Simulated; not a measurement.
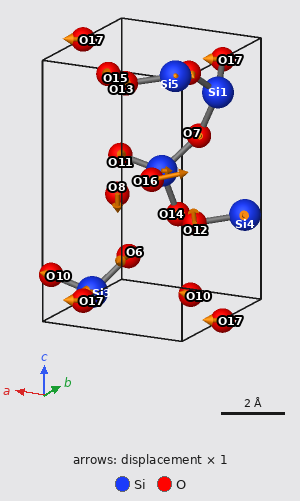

A relaxation of solid Si$_{5}$O$_{12}$ (a generated structure, set up in P1) (coarse preliminary run). The starting structure is drawn; orange arrows show the displacements (the part carried along by the change of the cell is left out), at their true length.

Style: ball-and-stick. Shown: the cell of the calculation (origin shifted), from a free direction.

Case: 1 of 6 Si atoms taken out at random.

Computed with an electronic-structure code, DFT PBE, scalar-relativistic, plane waves, PAW.

Input
```yaml
crystal:
  lattice:
    - [-2.510131513, 4.3476753142, 0.0]
    - [0.0, 0.0, 5.509585875]
    - [7.530394539, 4.3476753143, 0.0]
  atoms:
    - { symbol: Si, position: [0.7633863923, 0.000188038, 0.762726607] }
    - { symbol: Si, position: [0.9769629509, 0.6657481612, 0.5004337501] }
    - { symbol: Si, position: [0.475354463, 0.6651835269, 0.9990114883] }
    - { symbol: Si, position: [0.7591234402, 0.3331773459, 0.2403494249] }
    - { symbol: Si, position: [0.261937795, 0.341542424, 0.7316134701] }
    - { symbol: O, position: [0.286807906, 0.791815585, 0.1303116713] }
    - { symbol: O, position: [0.7816056964, 0.790804118, 0.6295634628] }
    - { symbol: O, position: [0.5572879152, 0.1271984914, 0.2933133741] }
    - { symbol: O, position: [0.0424886971, 0.1238039539, 0.796611355] }
    - { symbol: O, position: [0.6584919647, 0.4686911709, 0.0824892052] }
    - { symbol: O, position: [0.1592418303, 0.4638356491, 0.5800266659] }
    - { symbol: O, position: [0.0500832224, 0.2093329371, 0.2077577026] }
    - { symbol: O, position: [0.5400483632, 0.2050538092, 0.7052850693] }
    - { symbol: O, position: [0.7886346545, 0.5379568904, 0.3702467] }
    - { symbol: O, position: [0.2865642698, 0.5367840726, 0.8684351082] }
    - { symbol: O, position: [0.1653590266, 0.8713983808, 0.4188021468] }
    - { symbol: O, position: [0.6584967133, 0.8730997862, 0.9182010617] }
  symmetry: { detect: false }
basis:
  ecutwfc: 420
kpoints:
  mp_grid: { grid: [3, 3, 2], shift: [0.0, 0.0, 0.5] }
hamiltonian:
  xc: pbe
scf:
  occupations: { method: gaussian, width: 0.1 }
  lower_state_search: "off"
output:
  forces: true
  stress: true
  eigenvalues: true
relax:
  adjacent_minimum: "off"
  f_tol: 0.04
  max_steps: 50
  cell: { stress_tol: 0.3 }
```

Command:
```bash
dft run input.yaml --threads 4 --pin off --max-ram 9216MiB --backend cpu --events-out ev --progress --plain --runs-dir out
```

### Atoms of which element are displaced furthest, and by how much?

Oxygen: up to 1.21 Å, against 0.57 Å for silicon.

### What happened in the run?

O16 moves most relative to the cell: 1.21 Å roughly along [−2 1 0]. Largest moves by element: O 1.21 Å, Si 0.57 Å. The volume changes by −3.3 %, with a 5.020 → 5.378 Å (+7.1 %), b 5.510 → 4.836 Å (−12.2 %), c 8.695 → 9.120 Å (+4.9 %), β 90.0° → 101.4°, γ 90.0° → 90.2°. Near-neighbour distances that change, for instance: Si4–O16 3.611 → 2.316 Å, O6–O8 2.696 → 1.465 Å, O12–O16 2.678 → 1.488 Å, Si5–O9 1.724 → 1.627 Å. New near contacts form, among them: O12–O16 (2.68 → 1.49 Å), O6–O8 (2.70 → 1.47 Å). Among the angles between lasting bonds that change: Si1–O9–Si5 143.4° → 166.5°, Si2–O11–Si5 148.4° → 133.1°, Si1–O17–Si3 148.5° → 133.5°. The space group stays P1 (No. 1). After 23 accepted moves (28 points after the start) the energy has fallen by 4.656 eV per cell of the calculation. Largest force component: 2.6 eV/Å at the start, 0.036 eV/Å at the end. The pressure goes from 2.24 to 0.04 GPa. The line search rejected the trial steps at points 10, 16 of the run, counted from 0. The SCF was repeated 3 times at an unchanged geometry on a basis and grid sized afresh for the cell, which shifted the energy by 0.112 eV per cell of the calculation at most. The run took 70 s on 4 threads of Intel(R) Xeon(R) 6975P-C (Granite Rapids) (shared host), peak memory 0.69 GiB.
